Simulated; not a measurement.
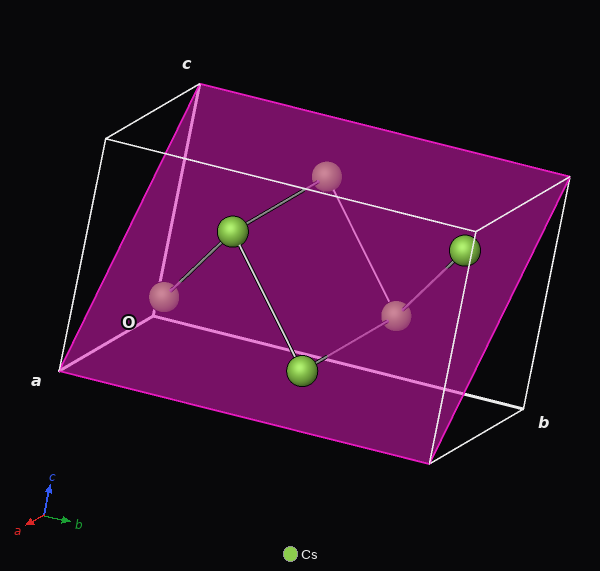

For Cs, coordinates from a relaxation with DFT, r2SCAN, plane waves (500 eV) with PAW, scalar-relativistic; the starting structure was generated, so it need not be a known form of this composition: every member of one family of equally spaced planes, hx + ky + lz = a whole number, that cuts the unit cell is shaded (one member passes through the origin O, touching the cell only at an edge or corner). Geometry calculated from the standardised cell; symmetry tolerance 0.002 Å.

a = 5.299 Å, b = 13.665 Å, c = 7.339 Å, α = 90.00°, β = 110.92°, γ = 90.00°.

What are the Miller indices?

(1 0 1); the opposite sign names the same planes. The member next to the origin meets the axes a at 1, b never, c at 1.

What is the spacing?

d = 3.468 Å.

Which atoms of the cell lie in these planes (within 0.03 Å)?

No atom.

The r2SCAN relaxation behind this (2 atoms in its input) needed 3.4 min of wall time on one thread of Intel Xeon Platinum 8259CL (Skylake/Cascade Lake). The host was shared with other jobs. The program was a development build.
